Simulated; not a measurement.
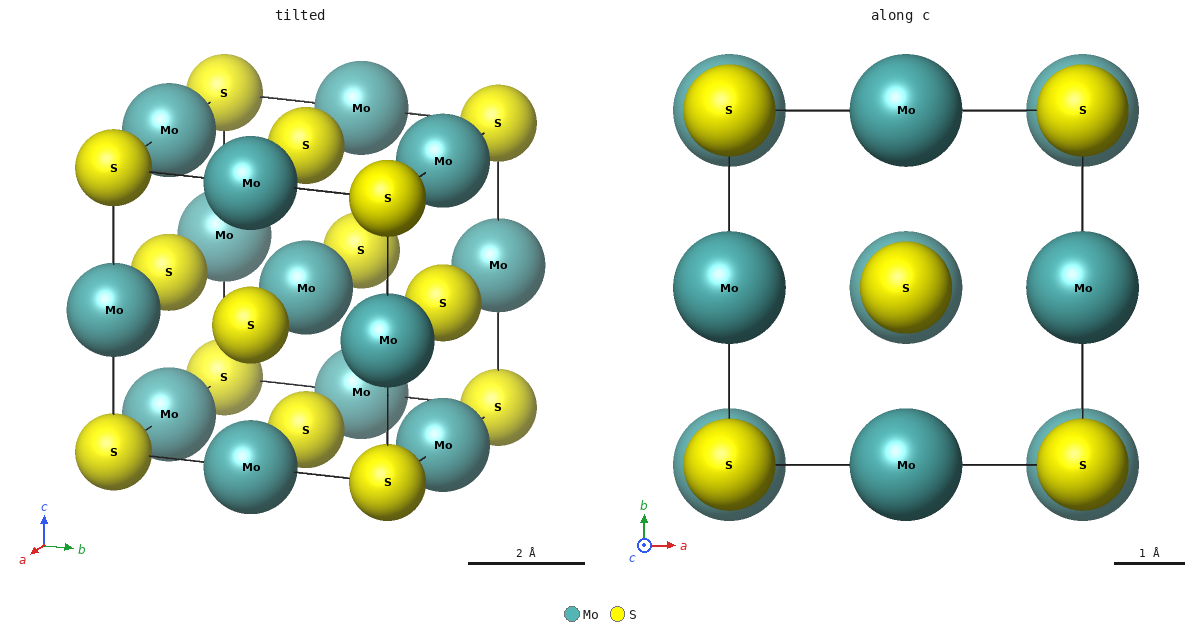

The crystal in a spheres-only representation, seen slightly off an axis and along the c axis. The parallelepiped is the drawn cell (a repeat of the simulation cell). Cell: a = 5.09 Å, b = 5.11 Å, c = 5.11 Å, α = 90.00°, β = 90.00°, γ = 90.00°.

Provenance: a structure type filled with these elements by a generator (whether the compound takes this form wasn't checked). Earlier steps of the study, as a rule a relaxation of our own, may have changed the cell and positions, so they can lie some per cent off the listed ones. It was run through an electronic-structure code as a DFT input.

In words:

Chemical formula MoS. Strictly the space group is I4/mmm (No. 139, within 0.01 Å). It is a distorted form of a face-centred cubic structure, space group Fm-3m (No. 225) within 0.25 Å: rock salt (NaCl type). Atoms per cell: 8 (4 Mo, 4 S). The coordination shell of Mo holds six S in an octahedral arrangement at about 2.5 Å. S is coordinated by six Mo in an octahedral arrangement at about 2.5 Å.

Computed with DFT r2SCAN, scalar-relativistic, plane waves, PAW. Settings: plane-wave cutoff 500 eV, k-points about 0.29 Å⁻¹ apart, Gaussian smearing of 0.05 eV, collinear spins.

Which atoms carry magnetic moments in this run, and how do they order?

The state reached is antiferromagnetic. Sizes: Mo 2.0 μB; net moment 0.0 μB in the run's cell of 4 atoms.

What is the electronic character?

No gap: in this calculation bands cross the Fermi level.

What net charge does each kind of atom have (Bader)?

Mo +1.18 e; S -1.18 e.

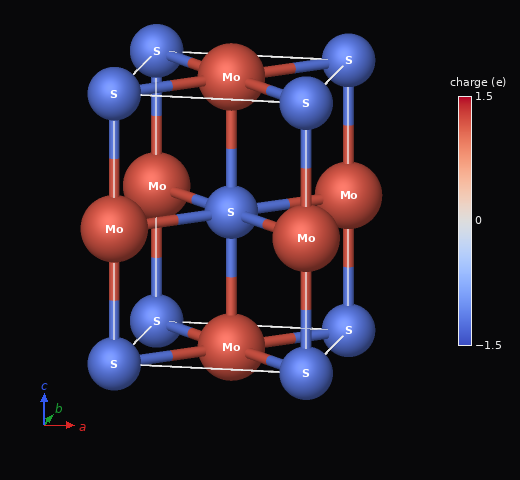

The atoms coloured by those charges. The run's cell of 4 atoms is drawn in a reduced setting, so axes and origin can differ from the first picture.

Is the structure in equilibrium?

Yes. All forces vanish to within 0.01 eV/Å. The pressure is 0.0 GPa, close to zero.

Time and hardware: the run behind this (4 atoms in its input, 2 SCF iterations) took 1.7 min on 2 threads of Arm Neoverse V2, with a peak memory of 1.1 GiB. Command: `dft run input.yaml --threads 2 --pin off --max-ram 2662MiB --backend cpu --events-out ev --progress --plain --runs-dir out`. The host was shared, and the program was a development build.
